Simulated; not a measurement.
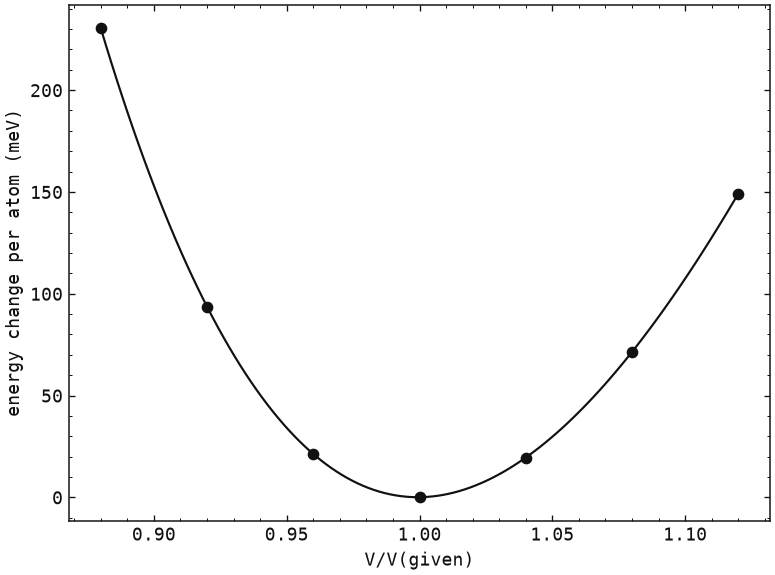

The picture above shows the energy change per atom against V/V(given).

Computed with an electronic-structure code: plane-wave DFT, scalar-relativistic PAW made under PBE with cores redone for the functional, no dispersion; the given relaxed cell is scaled uniformly, energy at zero smearing counts from the unscaled cell, pressure at the given Fermi-Dirac smearing is positive in compression. Level: BLYP, no spin polarisation.

**For which of these solids was it computed?**
A. Li, P6/mmm (No. 191), 20.0 Å³/atom
B. Pb, Im-3m (No. 229), 34.8 Å³/atom
C. Os, Fd-3m (No. 227), 22.3 Å³/atom

C, Os: energy change per atom from 0 meV to 230 meV, V0 22.31 Å³/atom, B0 182 GPa. The others give: Pb, energy change per atom from 0.00 meV to 65.12 meV, V0 34.93 Å³/atom, B0 31 GPa; Li, energy change per atom from 0.00 meV to 14.99 meV, V0 20.04 Å³/atom, B0 13.6 GPa.

Run times: 21 timed runs behind this (BLYP equation of state) needed 0.67 to 1.5 s of wall time each (median 1 s), on 2 threads of Arm Neoverse V2. The hosts were shared with other jobs. The program was a development build.
